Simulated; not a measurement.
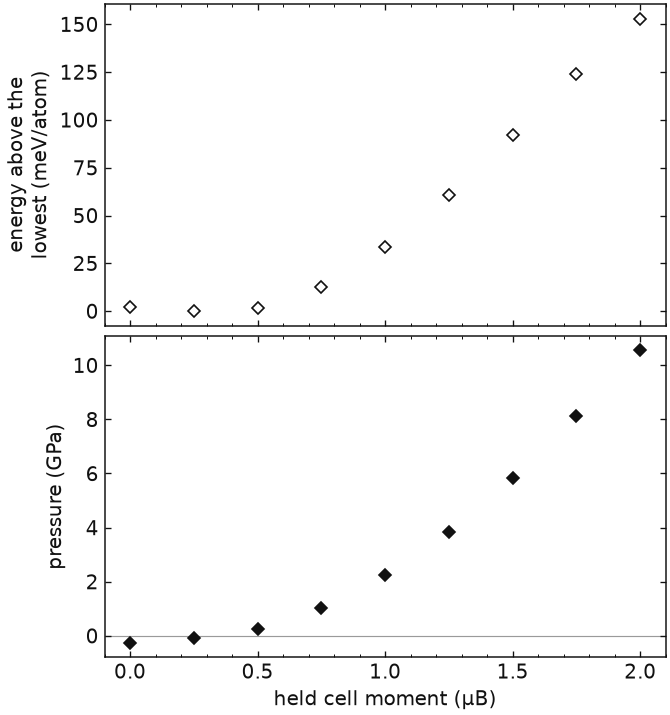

Plotted: energy above the lowest and pressure against held cell moment for TiO, space group F-43m (No. 216) (cell built by us, not taken from a database).

Cell as given: a = 3.260 Å, b = 3.260 Å, c = 3.260 Å, α = 60.00°, β = 60.00°, γ = 60.00°; 2 atoms.

How it was computed, with an electronic-structure code: fixed-spin-moment curve at fixed atoms: the total collinear moment of the cell is held, energies count from the lowest point of the curve, pressure is positive in compression; plane-wave DFT of a periodic cell. Level: r2SCAN, collinear spin.

cell charge 0 e; exact exchange fraction 0; potentials PAW default; wave cutoff 500 eV; k mesh 16x16x16; occupation rule Gaussian; occupation width 0.1 eV.

Question: Where does the curve of the energy above the lowest have its lowest point?

Answer: The lowest computed point is at held cell moment 0.25 μB (0 meV/atom).

Question: How does the pressure vary with held cell moment?

Answer: It rises from −0.3 GPa at held cell moment 0.00 μB to 10.6 GPa at 2.00 μB, and changes sign near 0.32 μB.

Note: one run started without moments; not tested for a lower state.

Time and hardware: 9 timed runs behind this (r2SCAN single point; inputs of 2 atoms) took 17 to 54 s of wall time each (median 51 s), on one thread of Intel Xeon at 2.5 GHz (Skylake/Cascade Lake). The hosts were shared, so the times are rough. The program was a development build.
